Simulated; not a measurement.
```yaml
crystal:
  lattice:
    - [1.71519, 0.00000, 0.00000]
    - [-0.85759, 1.48540, 0.00000]
    - [0.00000, 0.00000, 18.32829]
  atoms:
    - { symbol: B, position: [0.00000, 0.00000, 0.00000] }
    - { symbol: B, position: [0.00000, 0.00000, 0.50000] }
    - { symbol: B, position: [0.33333, 0.66667, 0.25000] }
    - { symbol: B, position: [0.66667, 0.33333, 0.75000] }
```

Space group P6₃/mmc; set up as B, dhcp; a generated structure, not necessarily the stable one; a base cell at its own volume.

All numbers below come from DFT, PBE, plane waves (420 eV) with PAW, scalar-relativistic.

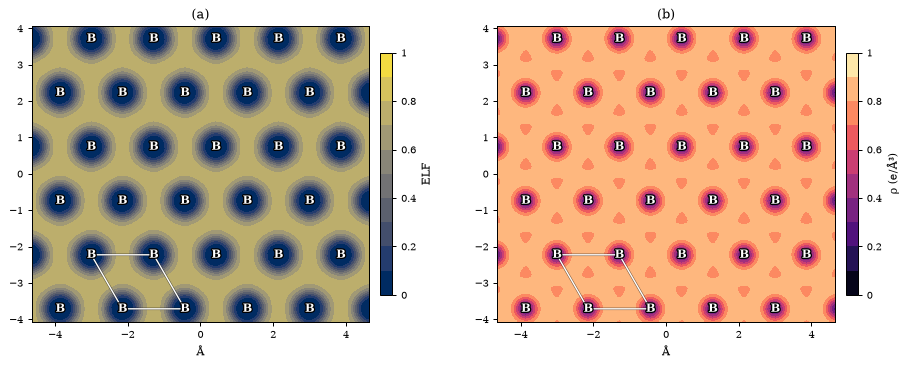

B. (a) electron localisation function; (b) valence electron density on the (001) plane of the conventional cell.

Q: Describe what can be read from this map.

A: Atoms in the plane: B.
B–B (1.72 Å): the density is about 0.82 e/Å³ at the midpoint; the ELF peaks at about 0.75 between the atoms.
Between the atoms the lowest density in this plane is 0.79 e/Å³.

Q: Does the calculation make it a metal, or give it a gap?

A: It is metallic or semimetallic at this level of theory: no gap opens.

The PBE equation of state behind this (4 atoms in its input) took 5.5 s of wall time on one thread of Intel Xeon Platinum 8259CL (Skylake/Cascade Lake). Launch command: `dft run input.yaml --threads 1 --pin off --max-ram 3584MiB --backend cpu --events-out ev --progress --plain --runs-dir out`. The host was shared with other jobs. The program was a development build.
